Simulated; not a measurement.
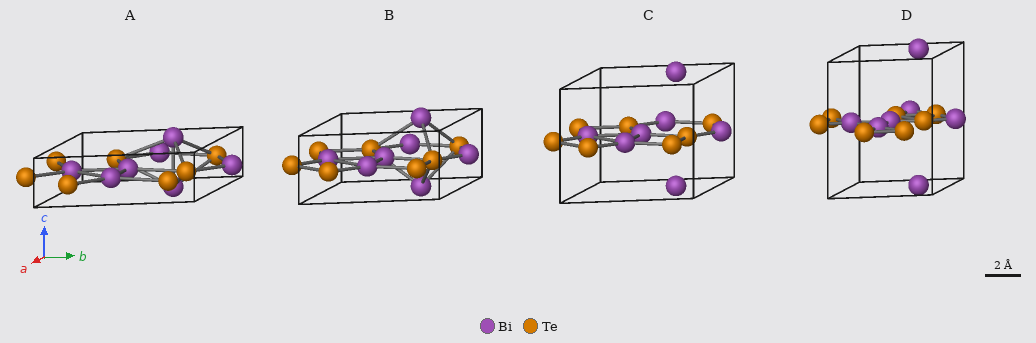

4 geometries from one relaxation of a crystal of Bi4Te3 (a generated structure, set up in P-6m2) (coarse preliminary run), in shuffled order. Style: ball-and-stick. Shown: the cell of the calculation, slightly off an axis.

Level of theory: DFT PBE, scalar-relativistic, plane waves, PAW. Settings: plane-wave cutoff 420 eV; k-point mesh 3 × 3 × 2; occupations gaussian; smearing width 0.1 eV; no spin polarisation; cell and atoms relaxed; force threshold 0.04 eV/Å; at most 70 steps.

Q: Put them in the order of the run, from the start to the converged end.

A: D, C, B, A. They are steps 0, 11, 22, 35, at +12848 meV per atom, +1552 meV per atom, +904 meV per atom relative to the last. Over 29 accepted moves (35 points after the start) the energy falls by 12848 meV per atom. The largest force component goes from 33 to 0.0052 eV/Å. Pressure: 116.26 GPa at the start and 0.02 GPa at the end. The line search rejected the trial steps at points 18, 28, 30 of the run, counted from 0. At 3 points the geometry stayed and the basis and grid were re-selected for the new cell (energy shift of 176 meV per atom at most each time). The largest moves relative to the cell, 1.34 Å, are those of Te atoms. Largest moves by element: Te 1.34 Å, Bi 0.12 Å. The drawn cell changes as follows: a = b 6.285 → 9.654 Å (+53.6 %), c 8.106 → 2.933 Å (−63.8 %); the volume changes by −14.6 %. Some distances before and after: Te–Te 8.106 → 2.933 Å, Bi–Bi 8.106 → 2.933 Å, Te–Te 2.416 → 6.034 Å, Bi–Te 1.986 → 3.549 Å. Bonds break, among them: Te–Te (2.42 → 6.03 Å). Among the angles between lasting bonds that change: Bi–Te–Bi 165.1° → 123.5°, Te–Bi–Te 74.9° → 116.5°, Bi–Bi–Te 172.5° → 151.8°. The space group stays P-6m2 (No. 187).

Limits of the set-up: the k-point mesh is coarse for a cell with partly filled bands; layers or molecules are held without a dispersion correction, so any spacing between them is unreliable.

Cost: a run of the PBE cell relaxation behind this (7 atoms in its input) took 12 min on one thread of Arm Neoverse N1, with a peak memory of 0.58 GiB. The command was `dft run input.yaml --threads 1 --pin off --max-ram 2560MiB --backend cpu --events-out ev --progress --plain --runs-dir out`. The host was shared with other jobs. The program was a development build.
